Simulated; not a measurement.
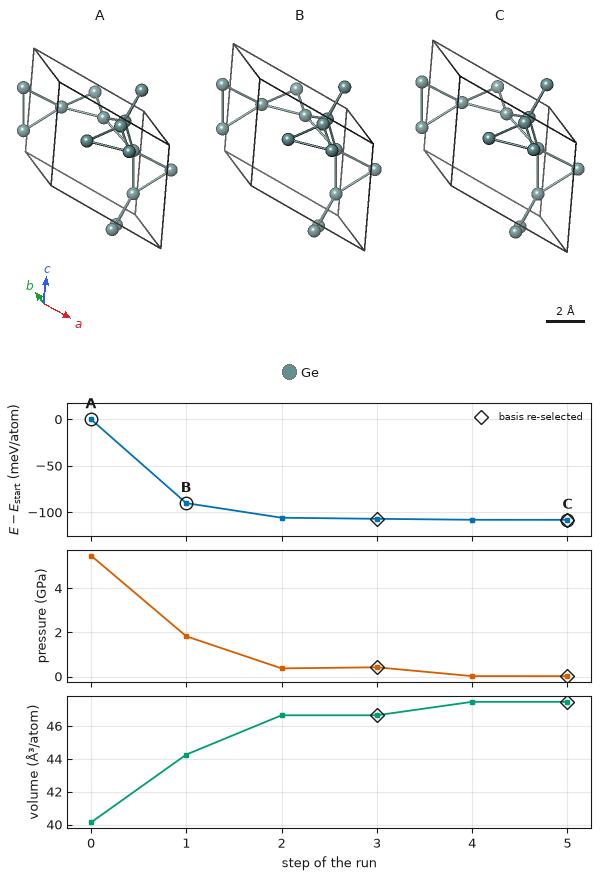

Frames of a relaxation of a crystal of Ge (a generated structure, set up in I4_132) (coarse preliminary run), marked on the history of the run. The picture is a ball-and-stick view of the cell of the calculation, seen slightly off an axis.

All numbers below come from DFT PBE, scalar-relativistic, plane waves, PAW.

The input:
```yaml
crystal:
  lattice:
    - [-3.91918359, 3.91918359, 3.91918359]
    - [3.91918359, -3.91918359, 3.91918359]
    - [3.91918359, 3.91918359, -3.91918359]
  atoms:
    - { symbol: Ge, position: [0.625, 0.25, 0.875] }
    - { symbol: Ge, position: [0.875, 0.625, 0.25] }
    - { symbol: Ge, position: [0.75, 0.625, 0.875] }
    - { symbol: Ge, position: [0.25, 0.875, 0.625] }
    - { symbol: Ge, position: [0.875, 0.75, 0.625] }
    - { symbol: Ge, position: [0.625, 0.875, 0.75] }
basis:
  ecutwfc: 420
kpoints:
  mp_grid: { grid: [4, 4, 4] }
hamiltonian:
  xc: pbe
scf:
  occupations: { method: gaussian, width: 0.1 }
  lower_state_search: "off"
output:
  forces: true
  stress: true
  eigenvalues: true
relax:
  adjacent_minimum: "off"
  f_tol: 0.04
  max_steps: 70
  cell: { stress_tol: 0.4 }
```

Command:
```bash
dft run input.yaml --threads 1 --pin off --max-ram 2560MiB --backend cpu --events-out ev --progress --plain --runs-dir out
```

Q: Describe the path.

A: The atoms keep their places relative to the cell (all moves are under 0.005 Å). The drawn cell changes as follows: a = b = c 6.788 → 7.179 Å (+5.8 %); the volume changes by +18.3 %. Some distances before and after: Ge1–Ge2 2.400 → 2.538 Å. The space group stays I4_132 (No. 214). After 3 accepted moves (5 points after the start) the energy has fallen by 108 meV per atom. All forces vanish by symmetry, so only the cell relaxes. The pressure goes from 5.49 to 0.02 GPa. At 2 points the geometry stayed and the basis and grid were re-selected for the new cell (energy shift of 1.2 meV per atom at most each time). Cost: 34 s on 1 thread of AMD EPYC 7R43 64-Core Processor (Zen 3), with other jobs on the host, peak memory 0.52 GiB. Energy changes below include the shifts from bases selected anew. From step 0 to 1: volume +10.3 %, energy −90.0 meV per atom. From step 1 to 5: volume +7.3 %, energy −17.9 meV per atom.

```tsv
step	E − E(0), meV/atom	pressure, GPa	volume, Å³/atom	note
0	0.00	5.49	40.132	
1	-90.00	1.82	44.263	
2	-105.68	0.37	46.653	
3	-106.85	0.42	46.653	same geometry, new basis
4	-107.88	0.02	47.472	
5	-107.94	0.02	47.472	same geometry, new basis
```
